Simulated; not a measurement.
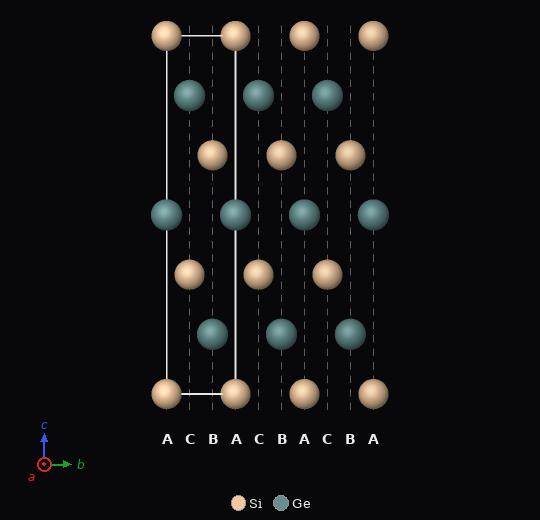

Projection along an edge of the hexagonal mesh, stacking direction c upwards. The dashed lines mark the three columns A (0, 0), B (1/3, 2/3) and C (2/3, 1/3). The sequence starts with the first layer at or above the cell's origin.

The compound is SiGe (space group R-3m, No. 166), taken as the end point of a relaxation with DFT PBE, scalar-relativistic, plane waves, PAW; the starting structure was generated, so it need not be a known form of this composition.

Question: Give the sequence of layers in one repeat, with element and column.

Answer: Si(A) – Ge(B) – Si(C) – Ge(A) – Si(B) – Ge(C) (six layers in 13.45 Å).

Question: How are the Ge and Si layers alone stacked?

Answer: Ge and Si layers alone: ABCABC, the cubic close-packed type.

The PBE cell relaxation behind this (2 atoms in its input) took 97 s (wall time) on one thread (processor not recorded). The program was a development build.
